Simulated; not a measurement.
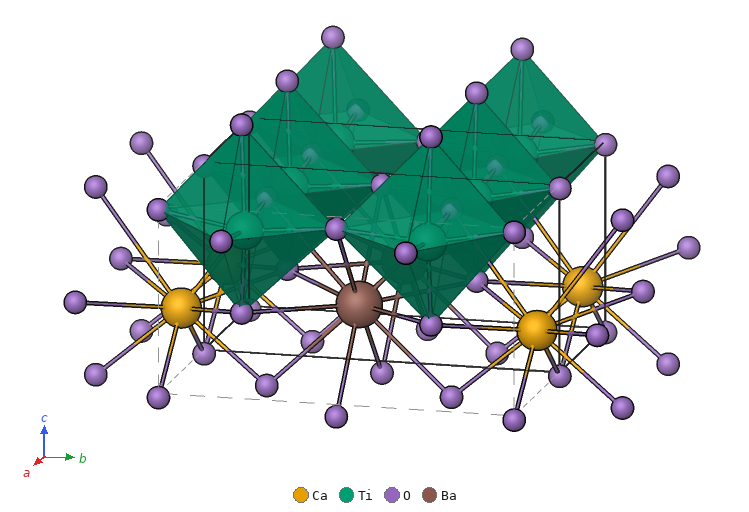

The structure above is drawn in polyhedral style and viewed slightly off an axis. The structure is repeated 2×1×1 times; solid lines mark one conventional unit cell. Some neighbours outside the box are added.

BaCaTi2O6, space group Pmm2 (No. 25), a = 3.89 Å, b = 7.77 Å, c = 4.10 Å, α = 90.00°, β = 90.00°, γ = 90.00°.

Run with difference of finished runs, DFT, r2SCAN, plane waves, PAW and these settings: plane waves up to 500 eV.

### How large a gap does the method give, if there is one?

A semiconductor at this level, with a gap of 2.44 eV.

The initial geometry was a structure type filled with these elements by a generator (whether the compound takes this form wasn't checked). Earlier steps of the study may have refined or changed the cell and positions. It was run through an electronic-structure code as a DFT input.
